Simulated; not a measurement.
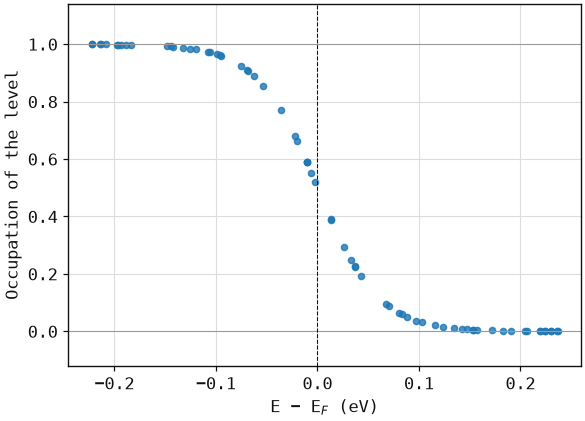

Occupations of the one-electron levels of the k mesh against their energy, from a run on PtSe2, space group I4_1/amd (No. 141), 6 atoms in the cell, anatase type, with the program.

**Name the smearing function and its width.**

Fermi-Dirac smearing with a width of 0.03 eV. The occupations stay between 0 and 1 and have long exponential tails; the slope at the Fermi level is 1/(4 × width).

The r2SCAN+rVV10 single point behind this took 90 s of wall time on 2 threads of Intel Xeon at 2.5 GHz (Skylake/Cascade Lake). Shared host; development build.
